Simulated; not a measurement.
**Geometry relaxation of NbS₂Br₂ (part 3 of 3)**

NbS₂Br₂ (P4/mbm, 10 atoms in the cell); DFT PBEsol, scalar-relativistic, plane waves, PAW, spin-polarised; cutoff 420 eV, 2×2×4 k-mesh, Gaussian smearing of 0.1 eV, collinear spins. The structure was made by swapping elements on the sites of another compound; it need not be a known phase. It belongs to a series of runs on one base structure; here: MgSc2Ga2 type (P4/mbm, No. 127).

Geometry of the input (Å; fractional positions):
```
7.9315  0.0000  0.0000
0.0000  7.9315  0.0000
0.0000  0.0000  4.3400
Nb 0.0000  0.0000  0.0000
Nb 0.5000  0.5000  0.0000
S  0.3748  0.8748  0.0000
S  0.1252  0.3748  0.0000
S  0.6252  0.1252  0.0000
S  0.8748  0.6252  0.0000
Br 0.1731  0.6731  0.5000
Br 0.3269  0.1731  0.5000
Br 0.8269  0.3269  0.5000
Br 0.6731  0.8269  0.5000
```

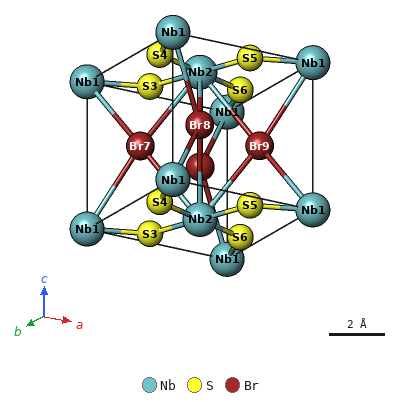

Figure 1. The geometry at step 14 of the log (ball-and-stick view of the cell of the calculation, seen at an oblique angle; atoms are numbered from 1 in the order of the input).

## Trajectory as extended XYZ, continued
```
10
Lattice="7.1456 0.0000 0.0000 0.0000 7.1456 0.0000 0.0000 0.0000 4.3007" Properties=species:S:1:pos:R:3:forces:R:3 step=3 energy=-23471.17990 pressure_GPa=-7.58
Nb    0.0000    0.0000    0.0000    0.0000   0.0000   0.0000
Nb    3.5728    3.5728    0.0000    0.0000   0.0000   0.0000
S     2.6650    6.2378    0.0000   -0.1441  -0.1441   0.0000
S     0.9078    2.6650    0.0000    0.1441  -0.1441   0.0000
S     4.4806    0.9078    0.0000    0.1441   0.1441   0.0000
S     6.2378    4.4806    0.0000   -0.1441   0.1441   0.0000
Br    1.2778    4.8506    2.1503    0.1925   0.1925   0.0000
Br    2.2951    1.2778    2.1503   -0.1925   0.1925   0.0000
Br    5.8679    2.2951    2.1503   -0.1925  -0.1925   0.0000
Br    4.8506    5.8679    2.1503    0.1925  -0.1925   0.0000
10
Lattice="6.7591 0.0000 0.0000 0.0000 6.7591 0.0000 0.0000 0.0000 4.4017" Properties=species:S:1:pos:R:3:forces:R:3 step=4 energy=-23473.08018 pressure_GPa=-3.32
Nb    0.0000    0.0000    0.0000    0.0000   0.0000   0.0000
Nb    3.3795    3.3795    0.0000    0.0000   0.0000   0.0000
S     2.5039    5.8834    0.0000   -0.1592  -0.1592   0.0000
S     0.8757    2.5039    0.0000    0.1592  -0.1592   0.0000
S     4.2552    0.8757    0.0000    0.1592   0.1592   0.0000
S     5.8834    4.2552    0.0000   -0.1592   0.1592   0.0000
Br    1.2207    4.6002    2.2008    0.1705   0.1705   0.0000
Br    2.1589    1.2207    2.2008   -0.1705   0.1705   0.0000
Br    5.5384    2.1589    2.2008   -0.1705  -0.1705   0.0000
Br    4.6002    5.5384    2.2008    0.1705  -0.1705   0.0000
10
Lattice="6.4186 0.0000 0.0000 0.0000 6.4186 0.0000 0.0000 0.0000 4.6143" Properties=species:S:1:pos:R:3:forces:R:3 step=5 energy=-23474.83857 pressure_GPa=0.72
Nb    0.0000    0.0000    0.0000    0.0000   0.0000   0.0000
Nb    3.2093    3.2093    0.0000    0.0000   0.0000   0.0000
S     2.3612    5.5705    0.0000    0.1265   0.1265   0.0000
S     0.8481    2.3612    0.0000   -0.1265   0.1265   0.0000
S     4.0574    0.8481    0.0000   -0.1265  -0.1265   0.0000
S     5.5705    4.0574    0.0000    0.1265  -0.1265   0.0000
Br    1.1747    4.3840    2.3071    0.1092   0.1092   0.0000
Br    2.0346    1.1747    2.3071   -0.1092   0.1092   0.0000
Br    5.2439    2.0346    2.3071   -0.1092  -0.1092   0.0000
Br    4.3840    5.2439    2.3071    0.1092  -0.1092   0.0000
10
Lattice="6.2198 0.0000 0.0000 0.0000 6.2198 0.0000 0.0000 0.0000 4.8231" Properties=species:S:1:pos:R:3:forces:R:3 step=6 energy=-23475.69211 pressure_GPa=3.83
Nb    0.0000    0.0000    0.0000    0.0000   0.0000   0.0000
Nb    3.1099    3.1099    0.0000    0.0000   0.0000   0.0000
S     2.3006    5.4105    0.0000    0.2509   0.2509   0.0000
S     0.8093    2.3006    0.0000   -0.2509   0.2509   0.0000
S     3.9192    0.8093    0.0000   -0.2509  -0.2509   0.0000
S     5.4105    3.9192    0.0000    0.2509  -0.2509   0.0000
Br    1.1522    4.2621    2.4116    0.0762   0.0762   0.0000
Br    1.9577    1.1522    2.4116   -0.0762   0.0762   0.0000
Br    5.0676    1.9577    2.4116   -0.0762  -0.0762   0.0000
Br    4.2621    5.0676    2.4116    0.0762  -0.0762   0.0000
10
Lattice="6.1560 0.0000 0.0000 0.0000 6.1560 0.0000 0.0000 0.0000 5.0385" Properties=species:S:1:pos:R:3:forces:R:3 step=7 energy=-23476.01916 pressure_GPa=2.75
Nb    0.0000    0.0000    0.0000    0.0000   0.0000   0.0000
Nb    3.0780    3.0780    0.0000    0.0000   0.0000   0.0000
S     2.3157    5.3937    0.0000   -0.1921  -0.1921   0.0000
S     0.7623    2.3157    0.0000    0.1921  -0.1921   0.0000
S     3.8403    0.7623    0.0000    0.1921   0.1921   0.0000
S     5.3937    3.8403    0.0000   -0.1921   0.1921   0.0000
Br    1.1818    4.2598    2.5192   -0.0242  -0.0242   0.0000
Br    1.8962    1.1818    2.5192    0.0242  -0.0242   0.0000
Br    4.9742    1.8962    2.5192    0.0242   0.0242   0.0000
Br    4.2598    4.9742    2.5192   -0.0242   0.0242   0.0000
10
Lattice="6.1802 0.0000 0.0000 0.0000 6.1802 0.0000 0.0000 0.0000 5.1787" Properties=species:S:1:pos:R:3:forces:R:3 step=8 energy=-23476.13817 pressure_GPa=0.39
Nb    0.0000    0.0000    0.0000    0.0000   0.0000   0.0000
Nb    3.0901    3.0901    0.0000    0.0000   0.0000   0.0000
S     2.3106    5.4007    0.0000   -0.1365  -0.1365   0.0000
S     0.7795    2.3106    0.0000    0.1365  -0.1365   0.0000
S     3.8696    0.7795    0.0000    0.1365   0.1365   0.0000
S     5.4007    3.8696    0.0000   -0.1365   0.1365   0.0000
Br    1.1769    4.2670    2.5893   -0.0018  -0.0018   0.0000
Br    1.9132    1.1769    2.5893    0.0018  -0.0018   0.0000
Br    5.0033    1.9132    2.5893    0.0018   0.0018   0.0000
Br    4.2670    5.0033    2.5893   -0.0018   0.0018   0.0000
10
Lattice="6.1645 0.0000 0.0000 0.0000 6.1645 0.0000 0.0000 0.0000 5.3957" Properties=species:S:1:pos:R:3:forces:R:3 step=9 energy=-23476.23281 pressure_GPa=-0.84
Nb    0.0000    0.0000    0.0000    0.0000   0.0000   0.0000
Nb    3.0822    3.0822    0.0000    0.0000   0.0000   0.0000
S     2.2927    5.3750    0.0000   -0.1741  -0.1741   0.0000
S     0.7895    2.2927    0.0000    0.1741  -0.1741   0.0000
S     3.8718    0.7895    0.0000    0.1741   0.1741   0.0000
S     5.3750    3.8718    0.0000   -0.1741   0.1741   0.0000
Br    1.1646    4.2469    2.6978   -0.0039  -0.0039   0.0000
Br    1.9176    1.1646    2.6978    0.0039  -0.0039   0.0000
Br    4.9998    1.9176    2.6978    0.0039   0.0039   0.0000
Br    4.2469    4.9998    2.6978   -0.0039   0.0039   0.0000
10
Lattice="6.0918 0.0000 0.0000 0.0000 6.0918 0.0000 0.0000 0.0000 5.6074" Properties=species:S:1:pos:R:3:forces:R:3 step=10 energy=-23476.36357 pressure_GPa=0.35
Nb    0.0000    0.0000    0.0000    0.0000   0.0000   0.0000
Nb    3.0459    3.0459    0.0000    0.0000   0.0000   0.0000
S     2.2456    5.2915    0.0000    0.0203   0.0203   0.0000
S     0.8003    2.2456    0.0000   -0.0203   0.0203   0.0000
S     3.8462    0.8003    0.0000   -0.0203  -0.0203   0.0000
S     5.2915    3.8462    0.0000    0.0203  -0.0203   0.0000
Br    1.1380    4.1839    2.8037    0.0384   0.0384   0.0000
Br    1.9079    1.1380    2.8037   -0.0384   0.0384   0.0000
Br    4.9538    1.9079    2.8037   -0.0384  -0.0384   0.0000
Br    4.1839    4.9538    2.8037    0.0384  -0.0384   0.0000
10
Lattice="6.0476 0.0000 0.0000 0.0000 6.0476 0.0000 0.0000 0.0000 5.8189" Properties=species:S:1:pos:R:3:forces:R:3 step=11 energy=-23476.35738 pressure_GPa=0.33 accepted=F
Nb    0.0000    0.0000    0.0000    0.0000   0.0000   0.0000
Nb    3.0238    3.0238    0.0000    0.0000   0.0000   0.0000
S     2.2237    5.2475    0.0000    0.0812   0.0812   0.0000
S     0.8000    2.2237    0.0000   -0.0812   0.0812   0.0000
S     3.8238    0.8000    0.0000   -0.0812  -0.0812   0.0000
S     5.2475    3.8238    0.0000    0.0812  -0.0812   0.0000
Br    1.1384    4.1622    2.9094    0.0722   0.0722   0.0000
Br    1.8854    1.1384    2.9094   -0.0722   0.0722   0.0000
Br    4.9092    1.8854    2.9094   -0.0722  -0.0722   0.0000
Br    4.1622    4.9092    2.9094    0.0722  -0.0722   0.0000
10
Lattice="6.0768 0.0000 0.0000 0.0000 6.0768 0.0000 0.0000 0.0000 5.7131" Properties=species:S:1:pos:R:3:forces:R:3 step=12 energy=-23476.38620 pressure_GPa=0.06
Nb    0.0000    0.0000    0.0000    0.0000   0.0000   0.0000
Nb    3.0384    3.0384    0.0000    0.0000   0.0000   0.0000
S     2.2391    5.2774    0.0000    0.0220   0.0220   0.0000
S     0.7993    2.2391    0.0000   -0.0220   0.0220   0.0000
S     3.8377    0.7993    0.0000   -0.0220  -0.0220   0.0000
S     5.2774    3.8377    0.0000    0.0220  -0.0220   0.0000
Br    1.1565    4.1949    2.8566    0.0097   0.0097   0.0000
Br    1.8819    1.1565    2.8566   -0.0097   0.0097   0.0000
Br    4.9203    1.8819    2.8566   -0.0097  -0.0097   0.0000
Br    4.1949    4.9203    2.8566    0.0097  -0.0097   0.0000
10
Lattice="6.0768 0.0000 0.0000 0.0000 6.0768 0.0000 0.0000 0.0000 5.7131" Properties=species:S:1:pos:R:3:forces:R:3 step=13 energy=-23476.55115 pressure_GPa=0.93
Nb    0.0000    0.0000    0.0000    0.0000   0.0000   0.0000
Nb    3.0384    3.0384    0.0000    0.0000   0.0000   0.0000
S     2.2391    5.2774    0.0000    0.0207   0.0207   0.0000
S     0.7993    2.2391    0.0000   -0.0207   0.0207   0.0000
S     3.8377    0.7993    0.0000   -0.0207  -0.0207   0.0000
S     5.2774    3.8377    0.0000    0.0207  -0.0207   0.0000
Br    1.1565    4.1949    2.8566    0.0095   0.0095   0.0000
Br    1.8819    1.1565    2.8566   -0.0095   0.0095   0.0000
Br    4.9203    1.8819    2.8566   -0.0095  -0.0095   0.0000
Br    4.1949    4.9203    2.8566    0.0095  -0.0095   0.0000
10
Lattice="6.0703 0.0000 0.0000 0.0000 6.0703 0.0000 0.0000 0.0000 5.8189" Properties=species:S:1:pos:R:3:forces:R:3 step=14 energy=-23476.60534 pressure_GPa=0.54
Nb    0.0000    0.0000    0.0000    0.0000   0.0000   0.0000
Nb    3.0352    3.0352    0.0000    0.0000   0.0000   0.0000
S     2.2374    5.2726    0.0000   -0.0098  -0.0098   0.0000
S     0.7977    2.2374    0.0000    0.0098  -0.0098   0.0000
S     3.8329    0.7977    0.0000    0.0098   0.0098   0.0000
S     5.2726    3.8329    0.0000   -0.0098   0.0098   0.0000
Br    1.1610    4.1962    2.9094    0.0259   0.0259   0.0000
Br    1.8741    1.1610    2.9094   -0.0259   0.0259   0.0000
Br    4.9093    1.8741    2.9094   -0.0259  -0.0259   0.0000
Br    4.1962    4.9093    2.9094    0.0259  -0.0259   0.0000
10
Lattice="6.0507 0.0000 0.0000 0.0000 6.0507 0.0000 0.0000 0.0000 5.9775" Properties=species:S:1:pos:R:3:forces:R:3 step=15 energy=-23476.66234 pressure_GPa=0.54
Nb    0.0000    0.0000    0.0000    0.0000   0.0000   0.0000
Nb    3.0254    3.0254    0.0000    0.0000   0.0000   0.0000
S     2.2282    5.2536    0.0000    0.0075   0.0075   0.0000
S     0.7971    2.2282    0.0000   -0.0075   0.0075   0.0000
S     3.8225    0.7971    0.0000   -0.0075  -0.0075   0.0000
S     5.2536    3.8225    0.0000    0.0075  -0.0075   0.0000
Br    1.1816    4.2069    2.9888    0.0161   0.0161   0.0000
Br    1.8438    1.1816    2.9888   -0.0161   0.0161   0.0000
Br    4.8691    1.8438    2.9888   -0.0161  -0.0161   0.0000
Br    4.2069    4.8691    2.9888    0.0161  -0.0161   0.0000
10
Lattice="6.0443 0.0000 0.0000 0.0000 6.0443 0.0000 0.0000 0.0000 6.1889" Properties=species:S:1:pos:R:3:forces:R:3 step=16 energy=-23476.69866 pressure_GPa=0.00
Nb    0.0000    0.0000    0.0000    0.0000   0.0000   0.0000
Nb    3.0221    3.0221    0.0000    0.0000   0.0000   0.0000
S     2.2240    5.2462    0.0000   -0.0082  -0.0082   0.0000
S     0.7981    2.2240    0.0000    0.0082  -0.0082   0.0000
S     3.8203    0.7981    0.0000    0.0082   0.0082   0.0000
S     5.2462    3.8203    0.0000   -0.0082   0.0082   0.0000
Br    1.2085    4.2307    3.0944    0.0165   0.0165   0.0000
Br    1.8136    1.2085    3.0944   -0.0165   0.0165   0.0000
Br    4.8357    1.8136    3.0944   -0.0165  -0.0165   0.0000
Br    4.2307    4.8357    3.0944    0.0165  -0.0165   0.0000
10
Lattice="6.0285 0.0000 0.0000 0.0000 6.0285 0.0000 0.0000 0.0000 6.2999" Properties=species:S:1:pos:R:3:forces:R:3 step=17 energy=-23476.70653 pressure_GPa=0.30
Nb    0.0000    0.0000    0.0000    0.0000   0.0000   0.0000
Nb    3.0143    3.0143    0.0000    0.0000   0.0000   0.0000
S     2.2161    5.2304    0.0000    0.0132   0.0132   0.0000
S     0.7981    2.2161    0.0000   -0.0132   0.0132   0.0000
S     3.8124    0.7981    0.0000   -0.0132  -0.0132   0.0000
S     5.2304    3.8124    0.0000    0.0132  -0.0132   0.0000
Br    1.2322    4.2465    3.1500    0.0118   0.0118   0.0000
Br    1.7820    1.2322    3.1500   -0.0118   0.0118   0.0000
Br    4.7963    1.7820    3.1500   -0.0118  -0.0118   0.0000
Br    4.2465    4.7963    3.1500    0.0118  -0.0118   0.0000
10
Lattice="6.0334 0.0000 0.0000 0.0000 6.0334 0.0000 0.0000 0.0000 6.4808" Properties=species:S:1:pos:R:3:forces:R:3 step=18 energy=-23476.72035 pressure_GPa=-0.23
Nb    0.0000    0.0000    0.0000    0.0000   0.0000   0.0000
Nb    3.0167    3.0167    0.0000    0.0000   0.0000   0.0000
S     2.2176    5.2343    0.0000   -0.0382  -0.0382   0.0000
S     0.7991    2.2176    0.0000    0.0382  -0.0382   0.0000
S     3.8157    0.7991    0.0000    0.0382   0.0382   0.0000
S     5.2343    3.8157    0.0000   -0.0382   0.0382   0.0000
Br    1.2910    4.3077    3.2404    0.0413   0.0413   0.0000
Br    1.7257    1.2910    3.2404   -0.0413   0.0413   0.0000
Br    4.7424    1.7257    3.2404   -0.0413  -0.0413   0.0000
Br    4.3077    4.7424    3.2404    0.0413  -0.0413   0.0000
10
Lattice="6.0238 0.0000 0.0000 0.0000 6.0238 0.0000 0.0000 0.0000 6.6823" Properties=species:S:1:pos:R:3:forces:R:3 step=19 energy=-23476.85790 pressure_GPa=-0.18
Nb    0.0000    0.0000    0.0000    0.0000   0.0000   0.0000
Nb    3.0119    3.0119    0.0000    0.0000   0.0000   0.0000
S     2.2120    5.2239    0.0000   -0.0418  -0.0418   0.0000
S     0.7999    2.2120    0.0000    0.0418  -0.0418   0.0000
S     3.8117    0.7999    0.0000    0.0418   0.0418   0.0000
S     5.2239    3.8117    0.0000   -0.0418   0.0418   0.0000
Br    1.3873    4.3992    3.3412    0.2157   0.2157   0.0000
Br    1.6246    1.3873    3.3412   -0.2157   0.2157   0.0000
Br    4.6365    1.6246    3.3412   -0.2157  -0.2157   0.0000
Br    4.3992    4.6365    3.3412    0.2157  -0.2157   0.0000
10
Lattice="6.0355 0.0000 0.0000 0.0000 6.0355 0.0000 0.0000 0.0000 6.7318" Properties=species:S:1:pos:R:3:forces:R:3 step=20 energy=-23476.92179 pressure_GPa=-0.63
Nb    0.0000    0.0000    0.0000    0.0000   0.0000   0.0000
Nb    3.0178    3.0178    0.0000    0.0000   0.0000   0.0000
S     2.2168    5.2346    0.0000   -0.0737  -0.0737   0.0000
S     0.8009    2.2168    0.0000    0.0737  -0.0737   0.0000
S     3.8187    0.8009    0.0000    0.0737   0.0737   0.0000
S     5.2346    3.8187    0.0000   -0.0737   0.0737   0.0000
Br    1.4971    4.5149    3.3659   -0.0619  -0.0619   0.0000
Br    1.5207    1.4971    3.3659    0.0619  -0.0619   0.0000
Br    4.5385    1.5207    3.3659    0.0619   0.0619   0.0000
Br    4.5149    4.5385    3.3659   -0.0619   0.0619   0.0000
10
Lattice="6.0016 0.0000 0.0000 0.0000 6.0016 0.0000 0.0000 0.0000 6.8831" Properties=species:S:1:pos:R:3:forces:R:3 step=21 energy=-23476.92224 pressure_GPa=0.17
Nb    0.0000    0.0000    0.0000    0.0000   0.0000   0.0000
Nb    3.0008    3.0008    0.0000    0.0000   0.0000   0.0000
S     2.1999    5.2007    0.0000    0.0203   0.0203   0.0000
S     0.8009    2.1999    0.0000   -0.0203   0.0203   0.0000
S     3.8017    0.8009    0.0000   -0.0203  -0.0203   0.0000
S     5.2007    3.8017    0.0000    0.0203  -0.0203   0.0000
Br    1.4741    4.4749    3.4415   -0.0022  -0.0022   0.0000
Br    1.5267    1.4741    3.4415    0.0022  -0.0022   0.0000
Br    4.5275    1.5267    3.4415    0.0022   0.0022   0.0000
Br    4.4749    4.5275    3.4415   -0.0022   0.0022   0.0000
10
Lattice="6.0142 0.0000 0.0000 0.0000 6.0142 0.0000 0.0000 0.0000 6.7366" Properties=species:S:1:pos:R:3:forces:R:3 step=22 energy=-23476.93319 pressure_GPa=0.08
Nb    0.0000    0.0000    0.0000    0.0000   0.0000   0.0000
Nb    3.0071    3.0071    0.0000    0.0000   0.0000   0.0000
S     2.2063    5.2134    0.0000   -0.0031  -0.0031   0.0000
S     0.8008    2.2063    0.0000    0.0031  -0.0031   0.0000
S     3.8080    0.8008    0.0000    0.0031   0.0031   0.0000
S     5.2134    3.8080    0.0000   -0.0031   0.0031   0.0000
Br    1.4618    4.4689    3.3683    0.0216   0.0216   0.0000
Br    1.5454    1.4618    3.3683   -0.0216   0.0216   0.0000
Br    4.5525    1.5454    3.3683   -0.0216  -0.0216   0.0000
Br    4.4689    4.5525    3.3683    0.0216  -0.0216   0.0000
10
Lattice="6.0142 0.0000 0.0000 0.0000 6.0142 0.0000 0.0000 0.0000 6.7366" Properties=species:S:1:pos:R:3:forces:R:3 step=23 energy=-23476.95345 pressure_GPa=0.21
Nb    0.0000    0.0000    0.0000    0.0000   0.0000   0.0000
Nb    3.0071    3.0071    0.0000    0.0000   0.0000   0.0000
S     2.2063    5.2134    0.0000   -0.0034  -0.0034   0.0000
S     0.8008    2.2063    0.0000    0.0034  -0.0034   0.0000
S     3.8080    0.8008    0.0000    0.0034   0.0034   0.0000
S     5.2134    3.8080    0.0000   -0.0034   0.0034   0.0000
Br    1.4618    4.4689    3.3683    0.0217   0.0217   0.0000
Br    1.5454    1.4618    3.3683   -0.0217   0.0217   0.0000
Br    4.5525    1.5454    3.3683   -0.0217  -0.0217   0.0000
Br    4.4689    4.5525    3.3683    0.0217  -0.0217   0.0000
10
Lattice="6.0157 0.0000 0.0000 0.0000 6.0157 0.0000 0.0000 0.0000 6.8126" Properties=species:S:1:pos:R:3:forces:R:3 step=24 energy=-23476.95932 pressure_GPa=0.04
Nb    0.0000    0.0000    0.0000    0.0000   0.0000   0.0000
Nb    3.0078    3.0078    0.0000    0.0000   0.0000   0.0000
S     2.2054    5.2133    0.0000   -0.0010  -0.0010   0.0000
S     0.8024    2.2054    0.0000    0.0010  -0.0010   0.0000
S     3.8102    0.8024    0.0000    0.0010   0.0010   0.0000
S     5.2133    3.8102    0.0000   -0.0010   0.0010   0.0000
Br    1.4734    4.4812    3.4063    0.0006   0.0006   0.0000
Br    1.5345    1.4734    3.4063   -0.0006   0.0006   0.0000
Br    4.5423    1.5345    3.4063   -0.0006  -0.0006   0.0000
Br    4.4812    4.5423    3.4063    0.0006  -0.0006   0.0000
10
Lattice="6.0157 0.0000 0.0000 0.0000 6.0157 0.0000 0.0000 0.0000 6.8126" Properties=species:S:1:pos:R:3:forces:R:3 step=25 energy=-23476.95955 pressure_GPa=0.04
Nb    0.0000    0.0000    0.0000    0.0000   0.0000   0.0000
Nb    3.0078    3.0078    0.0000    0.0000   0.0000   0.0000
S     2.2054    5.2133    0.0000   -0.0010  -0.0010   0.0000
S     0.8024    2.2054    0.0000    0.0010  -0.0010   0.0000
S     3.8102    0.8024    0.0000    0.0010   0.0010   0.0000
S     5.2133    3.8102    0.0000   -0.0010   0.0010   0.0000
Br    1.4734    4.4812    3.4063    0.0006   0.0006   0.0000
Br    1.5345    1.4734    3.4063   -0.0006   0.0006   0.0000
Br    4.5423    1.5345    3.4063   -0.0006  -0.0006   0.0000
Br    4.4812    4.5423    3.4063    0.0006  -0.0006   0.0000
```

Time and hardware: the PBEsol cell relaxation behind this (10 atoms in its input) needed 13 min on one thread of Arm Neoverse V1, with a peak memory of 0.65 GiB. Launch command: `dft run input.yaml --threads 1 --pin off --max-ram 2560MiB --backend cpu --events-out ev --progress --plain --runs-dir out`. The host was shared, so the time is rough. The program was a development build.
